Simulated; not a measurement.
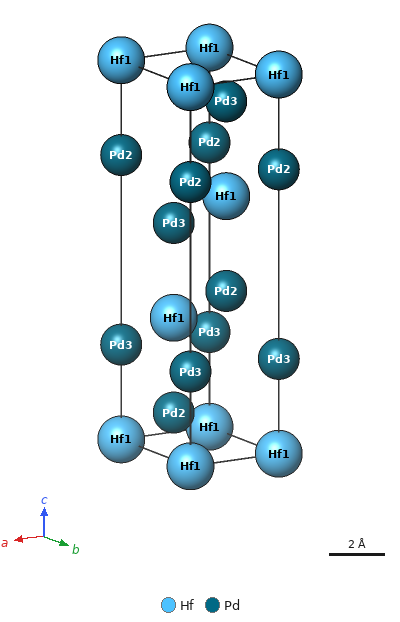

**Figure 1.** The starting structure (spheres-only view of the cell 3 times as large as that of the calculation, set on its symmetry axes, seen at an oblique angle; atoms are numbered from 1 in the order of the input).

## Geometry relaxation, with input and output: HfPd2 (part 1 of 2)

HfPd2 (R-3m, 3 atoms in the cell), computed with DFT PBE, scalar-relativistic, plane waves, PAW, no spin polarisation.

The structure was made by swapping elements on the sites of another compound; it need not be a known phase. It belongs to a series of runs on one base structure; here: cadmium chloride type (R-3m, No. 166). Figures and captions count atoms from 1; the log counts them from 0 in places.

### Input file
```yaml
crystal:
  lattice:
    - [1.6984151428, 0.9805804399, 5.1296482078]
    - [-1.6984151428, 0.9805804399, 5.1296482078]
    - [0.0, -1.9611608798, 5.1296482078]
  atoms:
    - { symbol: Hf, position: [0.0, 0.0, 0.0] }
    - { symbol: Pd, position: [0.75, 0.75, 0.75] }
    - { symbol: Pd, position: [0.25, 0.25, 0.25] }
basis:
  ecutwfc: 420
kpoints:
  mp_grid: { grid: [6, 6, 6] }
hamiltonian:
  xc: pbe
scf:
  occupations: { method: gaussian, width: 0.1 }
  lower_state_search: "off"
output:
  forces: true
  stress: true
  eigenvalues: true
relax:
  adjacent_minimum: "off"
  f_tol: 0.04
  max_steps: 70
  cell: { stress_tol: 0.4 }
```

Launched with:
```bash
dft run input.yaml --threads 1 --pin off --max-ram 2560MiB --backend cpu --events-out ev --progress --plain --runs-dir out
```

### The program's output
```
basis.fft_grid_basis auto: the FFT boxes are laid along the combinations [[1, 0, -1], [0, 1, -1], [0, 0, 1]] of the cell's own vectors, 3.397, 3.397 and 5.492 Å long. The dense box has 24×24×40 points. Along the cell's own vectors, as sized, it would have 40×40×40, 2.78 times as many. Of the 12 symmetry operations that the crystal satisfies within crystal.symmetry.tolerance (time reversal apart; of a slab, those that keep its plane) the dense box along the cell's own vectors carries 12, and the one as laid loses 8 of those. basis.fft_grid_basis: typed keeps the cell's own vectors: state it where this run's energies or levels are differenced outside the engine with another run's, or held beside a run that keeps those vectors.
Engine: dft, aarch64-unknown-linux-gnu
Pseudopotentials: kind: paw
Pseudopotential: Hf, paw, valence charge 26, recommended cutoff 420 eV (normal), Hf.paw
Pseudopotential: Pd, paw, valence charge 18, recommended cutoff 420 eV (normal), Pd.paw
Functional definition: PBE
  parameter kappa = 0.804
  parameter beta = 0.06672455060314922
  exchange = pbe_x(kappa = kappa, mu = beta*pi^2/3)
  correlation = pbe_c(beta = beta)
Crystal: 3 atoms, lattice volume = 51.259 Å³
Basis set: ecut = 420 eV, 1025 PW (Γ), FFT grids on a1−a3, a2−a3, a3, exchange–correlation on 48×48×80 points (8 copies of the dense FFT grid, shifted against one another)
Bands: 38, of which v1, the nominal top of the filled ones, is band 31 counted from 1 (30 counted from 0)
Symmetry: 12 space group operations
Space group: R-3m (ITA 166), of the structure as read, at distance tolerance 3.7e-5 Å
k-points: 32 of 216
Non-local potential: Hf, projectors of the file, l = 0: 3, l = 1: 2, l = 2: 2, l = 3: 3
Non-local potential: Pd, projectors of the file, l = 0: 2, l = 1: 2, l = 2: 2, l = 3: 1
PAW form: soft (Blöchl's): semilocal exchange-correlation on the pseudo side does not see the compensation charge
PAW one-centre angular grid: Hf, 590 points (default); XC on 64 Gauss nodes
PAW one-centre angular grid: Pd, 590 points (default); XC on 64 Gauss nodes
Initial density: superposition of atomic densities (neutral atoms: chi_scale 0, normalization atom), corrected by the library's trained network
Initial wavefunctions: pseudopotential atomic-orbital guess
Functional: x = pbe(κ = 0.804, μ = 0.2195149727645171), c = pbe(β = 0.06672455060314922)
SCF iter   1: F=—  HF=-29664.827396 eV  |F-HF|=—  |Δ(HF+E_count)|=         —  Δρ=6.25e-3  dr2=2.65e-2  ethr=1.77e-3  ⟨swp⟩=5.4  Hψ=4489  notcnv=0
preconditioner: auto → LDOS  [insulator: Δε(μ)=0.127 eV  Ē_g=14.367 eV  σ=0.100 eV  W_gap=0.60  n_scr=22 (ndim 8)  ℏωp=34.4 eV  f_vac=0.014  D(μ)=0.79/eV (n_scr^D=2)  ε∞_Penn≈6.7  β→1.0]
SCF iter   2: F=—  HF=-29664.829995 eV  |F-HF|=—  |Δ(HF+E_count)|=   2.60e-3  Δρ=5.11e-3  dr2=3.34e-2  ethr=4.28e-5  ⟨swp⟩=2.0  Hψ=2242  notcnv=0  defer=38
SCF iter   3: F=—  HF=-29664.824470 eV  |F-HF|=—  |Δ(HF+E_count)|=   5.53e-3  Δρ=2.86e-3  dr2=6.83e-3  ethr=4.28e-5  ⟨swp⟩=2.0  Hψ=1870  notcnv=0  defer=38
SCF iter   4: F=—  HF=-29664.823020 eV  |F-HF|=—  |Δ(HF+E_count)|=   1.45e-3  Δρ=4.07e-4  dr2=2.20e-4  ethr=1.10e-5  ⟨swp⟩=2.0  Hψ=1535  notcnv=0  defer=38
SCF iter   5: F=—  HF=-29664.822968 eV  |F-HF|=—  |Δ(HF+E_count)|=   5.27e-5  Δρ=1.94e-4  dr2=1.92e-5  ethr=3.55e-7  ⟨swp⟩=2.2  Hψ=1809  notcnv=0  defer=38
SCF iter   6: F=—  HF=-29664.822967 eV  |F-HF|=—  |Δ(HF+E_count)|=   6.49e-7  Δρ=2.53e-5  dr2=1.31e-7  ethr=3.10e-8  ⟨swp⟩=2.0  Hψ=1544  notcnv=0  defer=35
SCF iter   7: F=-29664.822967 eV  HF=-29664.822967 eV  |F-HF|=9.85e-8  |Δ(HF+E_count)|=   1.35e-7  Δρ=8.98e-6  dr2=5.20e-8  ethr=1.61e-10  ⟨swp⟩=8.2  Hψ=5093  notcnv=0
SCF 1 converged in 7 iterations: F = -29664.822967 eV  dr2 = 5.20e-8
  greatest PAW one-centre occupation: 1.000 electrons in one spin orbital (limit 2), on the Pd atom at site 2 (counted from 0), in its partial waves of l = 0
relax step   1: F+E_penalty+E_count = -29664.82296702 eV  Δ(F+E_penalty+E_count) = +0.000e0 eV  max|allowed force component| = 7.604e0 eV/Å  Δτ_max = 0.0000 Å  P = +52.853 GPa  Ω = 51.259 Å³  (7 SCF iters, dr2 threshold 1.00e-7 eV, accepted)
Crystal: 3 atoms, lattice volume = 55.613 Å³
Basis set: ecut = 420 eV, 1079 PW (Γ), FFT grids on a1−a3, a2−a3, a3, exchange–correlation on 48×48×80 points (8 copies of the dense FFT grid, shifted against one another)
Initial density: handed on by an earlier stage of this run
Initial wavefunctions: those handed on with the density
iter 1 solved again at ethr=1.95e-3 eV; its pass at ethr=3.10e-3 eV (dr2=1.21e0 eV) is discarded
SCF iter   1: F=—  HF=-29668.115431 eV  |F-HF|=—  |Δ(HF+E_count)|=         —  Δρ=4.53e-2  dr2=1.22e0  ethr=1.95e-3  ⟨swp⟩=1.0  Hψ=5956  notcnv=0
preconditioner: auto → Resta (q_TF=auto, 2.778 Å⁻¹)  ε∞=6.9  [insulator: Δε(μ)=0.237 eV  Ē_g=13.629 eV  σ=0.100 eV  W_gap=0.90  n_scr=22 (ndim 8)  ℏωp=33.0 eV  f_vac=0.005  D(μ)=0.14/eV (n_scr^D=0)  ε∞_Penn≈6.9]
SCF iter   2: F=—  HF=-29667.850956 eV  |F-HF|=—  |Δ(HF+E_count)|=   2.64e-1  Δρ=2.59e-2  dr2=3.74e-1  ethr=1.95e-3  ⟨swp⟩=2.1  Hψ=1481  notcnv=0
SCF iter   3: F=—  HF=-29667.748146 eV  |F-HF|=—  |Δ(HF+E_count)|=   1.03e-1  Δρ=5.10e-3  dr2=2.96e-2  ethr=6.02e-4  ⟨swp⟩=2.0  Hψ=2074  notcnv=0  defer=6
SCF iter   4: F=—  HF=-29667.737333 eV  |F-HF|=—  |Δ(HF+E_count)|=   1.08e-2  Δρ=2.75e-3  dr2=3.94e-3  ethr=4.78e-5  ⟨swp⟩=2.0  Hψ=2171  notcnv=0  defer=9
SCF iter   5: F=—  HF=-29667.735663 eV  |F-HF|=—  |Δ(HF+E_count)|=   1.67e-3  Δρ=1.14e-3  dr2=5.12e-4  ethr=6.35e-6  ⟨swp⟩=2.0  Hψ=1615  notcnv=0  defer=9
SCF iter   6: F=—  HF=-29667.735619 eV  |F-HF|=—  |Δ(HF+E_count)|=   4.41e-5  Δρ=3.90e-4  dr2=8.40e-5  ethr=8.26e-7  ⟨swp⟩=2.2  Hψ=2032  notcnv=0  defer=9
SCF iter   7: F=—  HF=-29667.735596 eV  |F-HF|=—  |Δ(HF+E_count)|=   2.23e-5  Δρ=7.93e-5  dr2=3.33e-6  ethr=1.35e-7  ⟨swp⟩=2.2  Hψ=1653  notcnv=0  defer=9
SCF iter   8: F=—  HF=-29667.735597 eV  |F-HF|=—  |Δ(HF+E_count)|=   4.16e-7  Δρ=2.59e-5  dr2=4.25e-7  ethr=5.38e-9  ⟨swp⟩=2.0  Hψ=1830  notcnv=0  defer=9
SCF iter   9: F=-29667.735597 eV  HF=-29667.735597 eV  |F-HF|=3.33e-9  |Δ(HF+E_count)|=   1.87e-7  Δρ=4.84e-6  dr2=1.84e-8  ethr=4.84e-10  ⟨swp⟩=7.8  Hψ=5185  notcnv=0
SCF 2 converged in 9 iterations: F = -29667.735597 eV  dr2 = 1.84e-8
  greatest PAW one-centre occupation: 0.999 electrons in one spin orbital (limit 2), on the Pd atom at site 2 (counted from 0), in its partial waves of l = 0
relax step   2: F+E_penalty+E_count = -29667.73559667 eV  Δ(F+E_penalty+E_count) = -2.913e0 eV  max|allowed force component| = 2.969e0 eV/Å  Δτ_max = 0.1991 Å  P = +14.047 GPa  Ω = 55.613 Å³  energy of the carried Pulay correction = -3.696e-3 eV  (9 SCF iters, dr2 threshold 3.00e-7 eV, accepted)
Crystal: 3 atoms, lattice volume = 54.241 Å³
Basis set: ecut = 420 eV, 1057 PW (Γ), FFT grids on a1−a3, a2−a3, a3, exchange–correlation on 48×48×80 points (8 copies of the dense FFT grid, shifted against one another)
iter 1 solved again at ethr=2.91e-3 eV; its pass at ethr=3.10e-3 eV (dr2=1.80e0 eV) is discarded
SCF iter   1: F=—  HF=-29668.764761 eV  |F-HF|=—  |Δ(HF+E_count)|=         —  Δρ=4.45e-2  dr2=1.81e0  ethr=2.91e-3  ⟨swp⟩=1.0  Hψ=6462  notcnv=0
preconditioner: auto → Resta (q_TF=auto, 2.790 Å⁻¹)  ε∞=7.0  [insulator: Δε(μ)=0.205 eV  Ē_g=13.646 eV  σ=0.100 eV  W_gap=0.84  n_scr=22 (ndim 8)  ℏωp=33.4 eV  f_vac=0.000  D(μ)=0.19/eV (n_scr^D=0)  ε∞_Penn≈7.0]
SCF iter   2: F=—  HF=-29668.434848 eV  |F-HF|=—  |Δ(HF+E_count)|=   3.30e-1  Δρ=2.22e-2  dr2=3.11e-1  ethr=2.91e-3  ⟨swp⟩=2.0  Hψ=1438  notcnv=0
SCF iter   3: F=—  HF=-29668.375164 eV  |F-HF|=—  |Δ(HF+E_count)|=   5.97e-2  Δρ=4.80e-3  dr2=1.56e-2  ethr=5.02e-4  ⟨swp⟩=2.0  Hψ=1936  notcnv=0  defer=26
SCF iter   4: F=—  HF=-29668.376735 eV  |F-HF|=—  |Δ(HF+E_count)|=   1.57e-3  Δρ=2.19e-3  dr2=1.75e-3  ethr=2.51e-5  ⟨swp⟩=2.0  Hψ=2164  notcnv=0  defer=26
SCF iter   5: F=—  HF=-29668.373021 eV  |F-HF|=—  |Δ(HF+E_count)|=   3.71e-3  Δρ=8.74e-4  dr2=4.81e-4  ethr=2.83e-6  ⟨swp⟩=2.3  Hψ=2116  notcnv=0  defer=26
SCF iter   6: F=—  HF=-29668.372913 eV  |F-HF|=—  |Δ(HF+E_count)|=   1.08e-4  Δρ=2.49e-4  dr2=4.45e-5  ethr=7.76e-7  ⟨swp⟩=2.0  Hψ=1780  notcnv=0  defer=26
SCF iter   7: F=—  HF=-29668.372910 eV  |F-HF|=—  |Δ(HF+E_count)|=   2.86e-6  Δρ=5.61e-5  dr2=1.80e-6  ethr=7.18e-8  ⟨swp⟩=2.0  Hψ=1854  notcnv=0  defer=26
SCF iter   8: F=-29668.372910 eV  HF=-29668.372910 eV  |F-HF|=6.25e-9  |Δ(HF+E_count)|=   1.53e-7  Δρ=1.22e-5  dr2=6.19e-8  ethr=4.84e-10  ⟨swp⟩=9.3  Hψ=5848  notcnv=0
SCF 3 converged in 8 iterations: F = -29668.372910 eV  dr2 = 6.19e-8
relax step   3: F+E_penalty+E_count = -29668.37290992 eV  Δ(F+E_penalty+E_count) = -6.373e-1 eV  max|allowed force component| = 1.468e-1 eV/Å  Δτ_max = 0.1945 Å  P = +6.907 GPa  Ω = 54.241 Å³  energy of the carried Pulay correction = -2.564e-3 eV  (8 SCF iters, dr2 threshold 3.00e-7 eV, accepted)
Crystal: 3 atoms, lattice volume = 58.292 Å³
Basis set: ecut = 420 eV, 1111 PW (Γ), FFT grids on a1−a3, a2−a3, a3, exchange–correlation on 48×48×80 points (8 copies of the dense FFT grid, shifted against one another)
iter 1 solved again at ethr=2.34e-3 eV; its pass at ethr=3.10e-3 eV (dr2=1.45e0 eV) is discarded
SCF iter   1: F=—  HF=-29668.600035 eV  |F-HF|=—  |Δ(HF+E_count)|=         —  Δρ=2.75e-2  dr2=1.46e0  ethr=2.34e-3  ⟨swp⟩=1.0  Hψ=5631  notcnv=0
preconditioner: auto → Resta (q_TF=auto, 2.756 Å⁻¹)  ε∞=6.8  [insulator: Δε(μ)=0.200 eV  Ē_g=13.355 eV  σ=0.100 eV  W_gap=0.61  n_scr=22 (ndim 8)  ℏωp=32.3 eV  f_vac=0.000  D(μ)=1.02/eV (n_scr^D=2)  ε∞_Penn≈6.8]
SCF iter   2: F=—  HF=-29668.437787 eV  |F-HF|=—  |Δ(HF+E_count)|=   1.62e-1  Δρ=1.14e-2  dr2=2.79e-1  ethr=2.34e-3  ⟨swp⟩=2.0  Hψ=1408  notcnv=0
SCF iter   3: F=—  HF=-29668.398161 eV  |F-HF|=—  |Δ(HF+E_count)|=   3.96e-2  Δρ=2.51e-3  dr2=4.00e-3  ethr=4.50e-4  ⟨swp⟩=2.0  Hψ=1990  notcnv=0  defer=31
SCF iter   4: F=—  HF=-29668.397259 eV  |F-HF|=—  |Δ(HF+E_count)|=   9.02e-4  Δρ=1.01e-3  dr2=1.08e-3  ethr=6.45e-6  ⟨swp⟩=2.1  Hψ=2243  notcnv=0  defer=32
SCF iter   5: F=—  HF=-29668.396006 eV  |F-HF|=—  |Δ(HF+E_count)|=   1.25e-3  Δρ=5.48e-4  dr2=1.56e-4  ethr=1.74e-6  ⟨swp⟩=2.8  Hψ=2170  notcnv=0  defer=32
SCF iter   6: F=—  HF=-29668.396030 eV  |F-HF|=—  |Δ(HF+E_count)|=   2.41e-5  Δρ=1.36e-4  dr2=1.09e-5  ethr=2.52e-7  ⟨swp⟩=2.0  Hψ=2078  notcnv=0  defer=32
SCF iter   7: F=—  HF=-29668.396029 eV  |F-HF|=—  |Δ(HF+E_count)|=   7.15e-7  Δρ=3.51e-5  dr2=8.36e-7  ethr=1.75e-8  ⟨swp⟩=2.1  Hψ=2108  notcnv=0  defer=32
SCF iter   8: F=-29668.396029 eV  HF=-29668.396029 eV  |F-HF|=2.05e-7  |Δ(HF+E_count)|=   1.86e-7  Δρ=1.13e-5  dr2=1.13e-7  ethr=4.84e-10  ⟨swp⟩=9.9  Hψ=5466  notcnv=0
SCF 4 converged in 8 iterations: F = -29668.396029 eV  dr2 = 1.13e-7
relax step   4: F+E_penalty+E_count = -29668.39602907 eV  Δ(F+E_penalty+E_count) = -2.312e-2 eV  max|allowed force component| = 3.021e-1 eV/Å  Δτ_max = 0.0034 Å  P = -3.933 GPa  Ω = 58.292 Å³  energy of the carried Pulay correction = -5.825e-3 eV  (8 SCF iters, dr2 threshold 3.00e-7 eV, accepted)
Crystal: 3 atoms, lattice volume = 57.003 Å³
Basis set: ecut = 420 eV, 1105 PW (Γ), FFT grids on a1−a3, a2−a3, a3, exchange–correlation on 48×48×80 points (8 copies of the dense FFT grid, shifted against one another)
iter 1 solved again at ethr=2.13e-4 eV; its pass at ethr=3.10e-3 eV (dr2=1.32e-1 eV) is discarded
SCF iter   1: F=—  HF=-29668.443833 eV  |F-HF|=—  |Δ(HF+E_count)|=         —  Δρ=9.60e-3  dr2=1.32e-1  ethr=2.13e-4  ⟨swp⟩=1.0  Hψ=6358  notcnv=0
preconditioner: auto → Resta (q_TF=auto, 2.767 Å⁻¹)  ε∞=6.9  [insulator: Δε(μ)=0.147 eV  Ē_g=13.483 eV  σ=0.100 eV  W_gap=0.69  n_scr=22 (ndim 8)  ℏωp=32.6 eV  f_vac=0.000  D(μ)=0.53/eV (n_scr^D=2)  ε∞_Penn≈6.9]
SCF iter   2: F=—  HF=-29668.430157 eV  |F-HF|=—  |Δ(HF+E_count)|=   1.37e-2  Δρ=4.54e-3  dr2=3.12e-2  ethr=2.13e-4  ⟨swp⟩=1.0  Hψ=1216  notcnv=0
SCF iter   3: F=—  HF=-29668.425535 eV  |F-HF|=—  |Δ(HF+E_count)|=   4.62e-3  Δρ=9.87e-4  dr2=1.20e-3  ethr=5.02e-5  ⟨swp⟩=2.0  Hψ=1547  notcnv=0
SCF iter   4: F=—  HF=-29668.425102 eV  |F-HF|=—  |Δ(HF+E_count)|=   4.33e-4  Δρ=5.61e-4  dr2=1.27e-4  ethr=1.94e-6  ⟨swp⟩=2.2  Hψ=2280  notcnv=0
SCF iter   5: F=—  HF=-29668.425043 eV  |F-HF|=—  |Δ(HF+E_count)|=   5.87e-5  Δρ=2.00e-4  dr2=1.33e-5  ethr=2.05e-7  ⟨swp⟩=2.5  Hψ=2054  notcnv=0
SCF iter   6: F=—  HF=-29668.425046 eV  |F-HF|=—  |Δ(HF+E_count)|=   2.28e-6  Δρ=3.53e-5  dr2=4.70e-7  ethr=2.15e-8  ⟨swp⟩=2.5  Hψ=2044  notcnv=0
SCF iter   7: F=-29668.425045 eV  HF=-29668.425045 eV  |F-HF|=2.23e-9  |Δ(HF+E_count)|=   2.90e-7  Δρ=7.77e-6  dr2=3.35e-8  ethr=4.84e-10  ⟨swp⟩=7.0  Hψ=5671  notcnv=0
SCF 5 converged in 7 iterations: F = -29668.425045 eV  dr2 = 3.35e-8
relax step   5: F+E_penalty+E_count = -29668.42504544 eV  Δ(F+E_penalty+E_count) = -2.902e-2 eV  max|allowed force component| = 4.513e-2 eV/Å  Δτ_max = 0.0136 Å  P = -0.270 GPa  Ω = 57.003 Å³  energy of the carried Pulay correction = -4.813e-3 eV  (7 SCF iters, dr2 threshold 3.00e-7 eV, accepted)
Crystal: 3 atoms, lattice volume = 56.814 Å³
iter 1 solved again at ethr=6.70e-6 eV; its pass at ethr=3.10e-3 eV (dr2=4.15e-3 eV) is discarded
```

Timing: the PBE cell relaxation behind this (3 atoms in its input) needed 26 s on one thread of Arm Neoverse V1, with a peak memory of 0.33 GiB. The host was shared with other jobs. The program was a development build.
